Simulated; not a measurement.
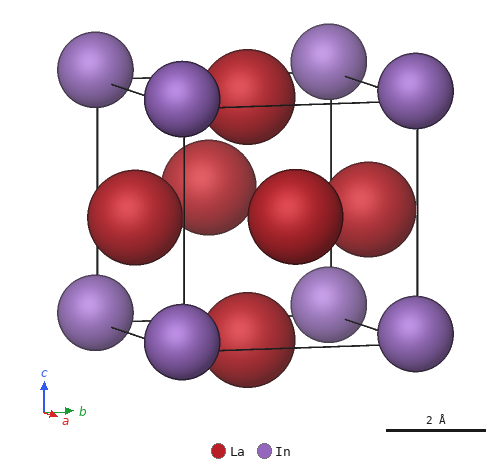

Spheres-only representation of a periodic structure, projected slightly off an axis. Lines trace the edges of the simulation cell.

```
CELL_PARAMETERS angstrom
5.01195 0.04901 0.00016
0.04901 5.00411 -0.02285
0.00016 -0.02285 4.95445
ATOMIC_POSITIONS crystal
La 0.96353 0.48933 0.53497
La 0.48124 0.98159 0.49058
La 0.48300 0.46244 0.97112
In 0.01575 0.98453 0.04257
```

The calculation used DFT, PAW plane waves, LDA, with wavefunction cutoff 420 eV, k-points on a 4×4×4 grid, Fermi-Dirac smearing of 0.037 eV, no spin polarisation.

### Predict the Bader charges.

La +0.43 e; In -1.28 e.

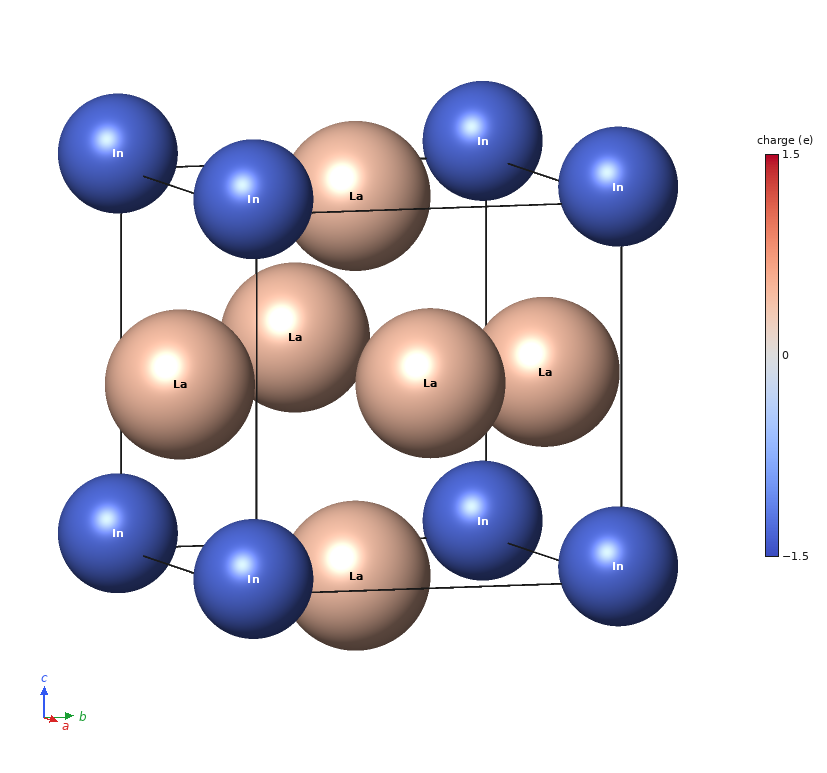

The atoms coloured by those charges.

Note that this is a generated cell, made by putting these elements into a known structure type (the compound may or may not exist in this form), with the atoms shaken, and that it hasn't been relaxed. It was the input of a calculation with the program.

Run time: the run behind this (4 atoms in its input) took 29 s (wall time) on one thread (processor not recorded). The program was a development build.
